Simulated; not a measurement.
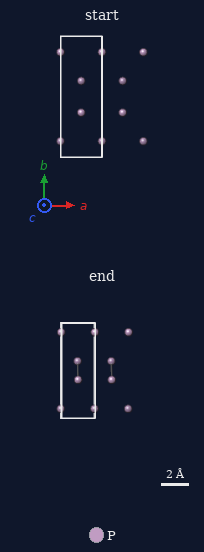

The structure of a crystal of P (built on the Ga_15 type) (coarse preliminary run) before (top) and after (bottom) a relaxation, at one scale.

A ball-and-stick model of the conventional cell (2 times the calculation's cell), repeated 2 × 1 × 1 with one cell outlined, seen along the c axis. Lengths and directions refer to the drawn axes.

Case: Ga type (C2/c, No. 15).

Level of theory: DFT PBE, scalar-relativistic, plane waves, PAW. Set-up: plane-wave cutoff 420 eV; k-point mesh 6 × 6 × 4; occupations gaussian; smearing width 0.1 eV; no spin polarisation; cell and atoms relaxed; force threshold 0.04 eV/Å; at most 70 steps.

Q: Describe what moved and what it gained.

A: Over 12 accepted moves (13 points after the start) the energy falls by 1527 meV per atom. The largest force component goes from 0.93 to 0.0057 eV/Å. The pressure goes from −16.27 to 0.04 GPa. At 1 point the geometry stayed and the basis and grid were re-selected for the new cell (energy shift of 0.4 meV per atom at most each time). The largest moves relative to the cell, 0.24 Å, are those of P atoms. The volume changes by −41.3 %, with a 3.184 → 2.588 Å (−18.7 %), b 9.271 → 7.311 Å (−21.1 %), c 3.836 → 3.508 Å (−8.6 %), β 92.0° → 89.9°. Some distances before and after: P–P 3.095 → 2.265 Å, P–P 3.184 → 2.588 Å. New near contacts form: P–P (3.09 → 2.26 Å). The space group, which depends on the tolerance, stays C2/c (No. 15).

Limits of the set-up: the k-point mesh may be coarse for a cell with partly filled bands.

Timing: the PBE cell relaxation behind this (2 atoms in its input) took 26 s of wall time on one thread (processor not recorded). The program was a development build.
